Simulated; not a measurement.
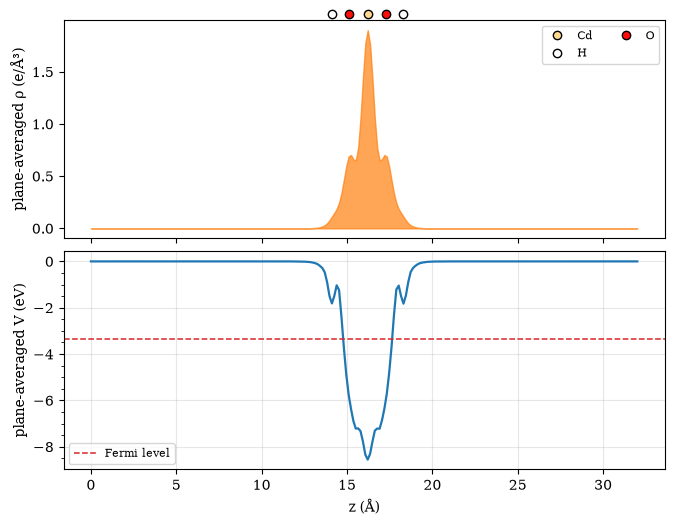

Figure. CdH2O2. Plane average of the electrostatic potential energy of an electron and of the valence electron density across the slab. Circles mark the heights of the atoms.

A structure generated by program, which may or may not match a known phase.

Method: DFT PBE, scalar-relativistic, plane waves, PAW.

Core electrons are frozen (PAW), and the valence fields are smoothed inside the atomic spheres.

Question: How far above the Fermi level of the calculation is the vacuum level?

Answer: 3.4 eV. The slab has a gap, so where the Fermi level lies in it, or at its edge, is a convention, and this isn't a work function in the metallic sense.

Question: How thick is the slab, and how wide the vacuum?

Answer: The outermost nuclei are 4.1 Å apart, in 5 atomic planes; the rest of the cell's height, 28.0 Å, is vacuum.

Time and hardware: the PBE single point behind this (5 atoms in its input) took 94 s of wall time on one thread of Arm Neoverse V1, with a peak memory of 0.59 GiB. The host was shared, so the time is rough. The program was a development build.
